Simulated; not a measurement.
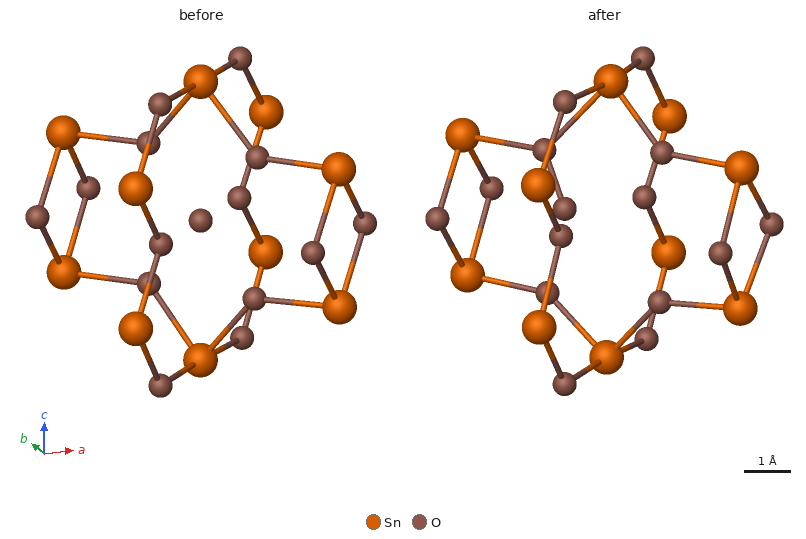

The structure of a defect cell of composition Sn23O49 (cell charge −2) before (left) and after (right) a relaxation, at one scale.

The picture is a ball-and-stick view of the atoms within 4.2 Å of the atom that moves most (axes of the cell of the calculation (origin shifted)), seen slightly off an axis.

The calculation used DFT, PBEsol, PAW, plane waves. Set-up: plane-wave cutoff 420 eV; k-point mesh 1 × 1 × 1; mesh shifted by (0.25, 0.25, 0.25); no spin polarisation; atoms relaxed in a fixed cell; force threshold 0.03 eV/Å; at most 80 steps.

Question: What changed between the two?

Answer: The largest move is that of an O atom, 0.94 Å roughly along [−3 0 1]. Largest moves by element: O 0.94 Å, Sn 0.17 Å. The lattice vectors keep their values. Among the contacts that change: O–O 2.065 → 1.374 Å, O–O 2.030 → 1.560 Å, O–Sn 2.043 → 2.222 Å, O–Sn 2.086 → 1.934 Å. New near contacts form, among them: O–O (2.07 → 1.37 Å). Bond angles that change, for instance: Sn–O–Sn 128.6° → 144.2°, Sn–O–Sn 131.1° → 134.8°, Sn–O–Sn 101.2° → 104.4°. After 14 geometry steps the energy has fallen by 3.451 eV per cell of the calculation. The largest force component goes from 2 to 0.018 eV/Å.

Limits of the set-up: the cell is charged, on a uniform background, and energies carry no finite-size correction.

Timing: the PBEsol relaxation behind this (72 atoms in its input) took 18 s (wall time) on one NVIDIA GB300 GPU, with 8 threads of Arm Neoverse V2. The command was `dft run in.yaml --threads 8 --pin off --max-ram 118750MiB --runs-dir r --events-out ev --progress --plain --backend cuda --devices 0,`. The host was shared with other jobs. The program was a development build.
